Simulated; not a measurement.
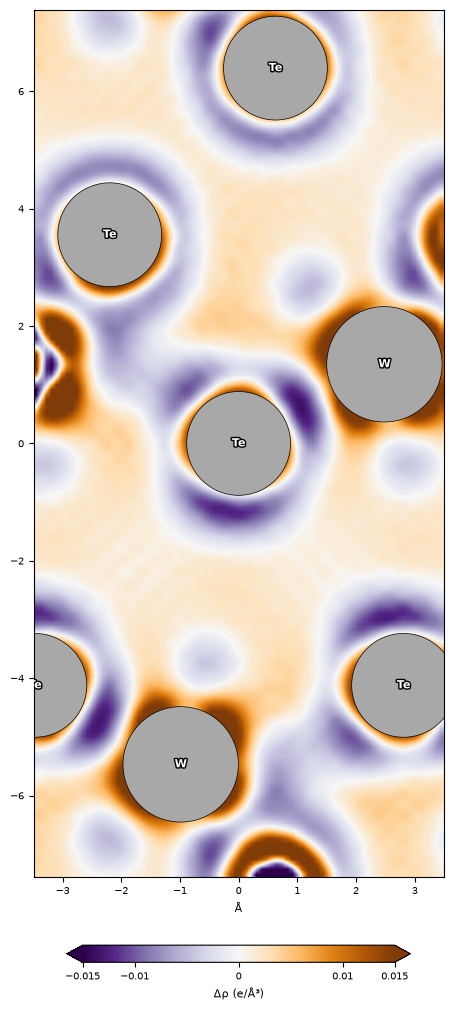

Te$_{2}$W. Difference of the valence pseudo-densities of two functionals at the same geometry, on the (100) plane of the calculation cell: one of LDA and r2SCAN less the other.

Both computed with an electronic-structure code (plane waves, PAW), on the same k-point mesh. Grey discs cover the atomic cores.

### Which was subtracted from which, and what does the map show?

It is LDA less r2SCAN. Against r2SCAN, LDA gives more density around W (+0.007 e/Å³ on average at 1.1 Å from the nucleus) and a change of −0.011 e/Å³ at the midpoint of Te–W.

Of two timed runs behind this (inputs of 12 atoms), the shorter needed 53 s of wall time and the longer 93 s, on 4 threads of Intel Xeon Platinum 8375C (Ice Lake). The hosts were shared with other jobs. The program was a development build.
